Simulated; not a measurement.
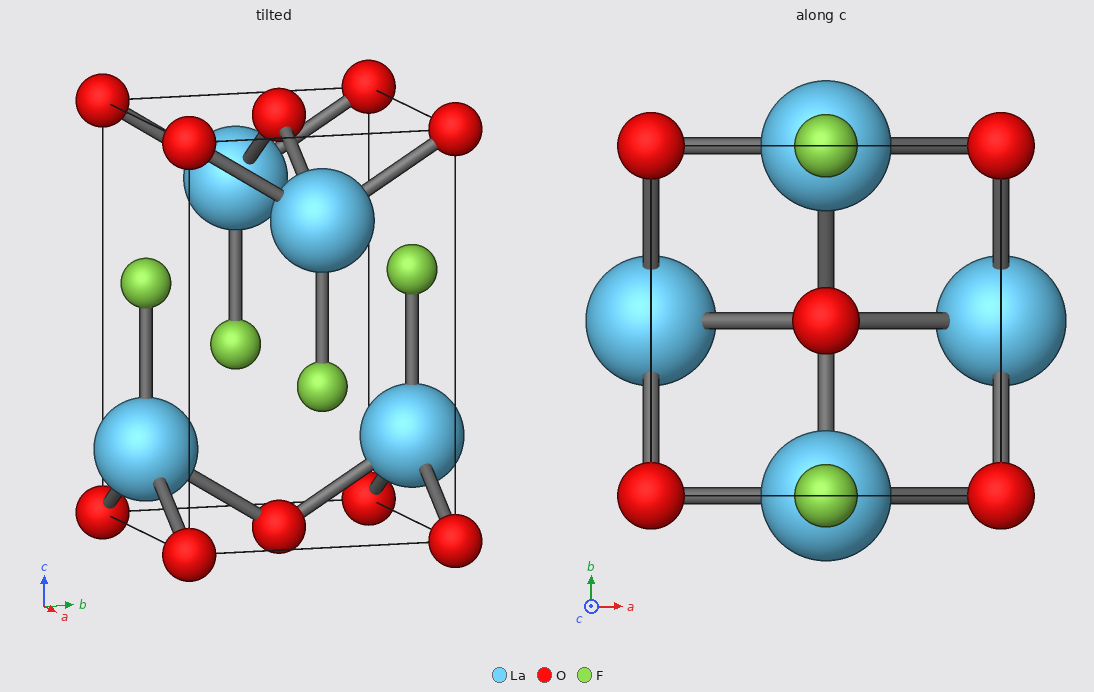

We look at a ball-and-stick model of the crystal slightly off an axis and along the c axis. The frame is the conventional unit cell; atoms at its boundary are shown with their periodic copies.

LaOF, PbFCl type, space group P4/nmm (No. 129), a = 4.040 Å, b = 4.040 Å, c = 6.022 Å, α = 90.00°, β = 90.00°, γ = 90.00°. Provenance: a structure type known for this compound. Earlier steps of the study may have refined or changed the cell and positions. The program was used for an electronic-structure calculation on it.

This one geometry was computed with an electronic-structure code (DFT, plane waves, PAW) at five levels of theory: r2SCAN, HSE06, LDA, PBE with spin-orbit coupling and PBEsol.

Q: Which level gives the highest pressure at this volume, and what does that say about its equilibrium volume?

A: Highest: PBE with spin-orbit coupling (0.0 GPa), which points to the largest equilibrium volume. Lowest, with the smallest volume: LDA (-7.7 GPa). Levels within 0.5 GPa of each other can't be told apart.

Q: How does the band gap change with the level of theory?

A: LDA: a gap of 4.28 eV on the k-mesh; PBEsol: a gap of 4.36 eV on the k-mesh; PBE with spin-orbit coupling: a gap of 4.42 eV on the k-mesh; r2SCAN: a gap of 4.87 eV on the k-mesh; HSE06: a gap of 6.21 eV on the k-mesh.

Q: Collect the results in a table.

A:
| level | cutoff (eV) | k-mesh of the run's cell | gap (eV) | pressure (GPa) |
| --- | --- | --- | --- | --- |
| r2SCAN | 500 | 8×8×4 | 4.87 | -1.8 |
| HSE06 | 420 | 4×4×4 | 6.21 | -2.2 |
| LDA | 420 | 8×8×4 | 4.28 | -7.7 |
| PBE with spin-orbit coupling | 420 | 8×8×4 | 4.42 | 0.0 |
| PBEsol | 420 | 8×8×4 | 4.36 | -4.3 |

Gaps are taken on the k-mesh, the band path or extra points of each run.

Wall times with 6 atoms in the input: LDA single point, 5.8 s; PBEsol single point, 5.8 s; r2SCAN single point, 13 s; PBE single point with spin-orbit coupling, 59 s; HSE06 single point, 64 s. They ran on 4 threads of Arm Neoverse N1. Launch command: `dft run input.yaml --threads 4 --pin off --max-ram 8192MiB --backend cpu --events-out ev --progress --plain --runs-dir out`. Each time covers all that its run computed. The hosts were shared with other jobs. The program was a development build.
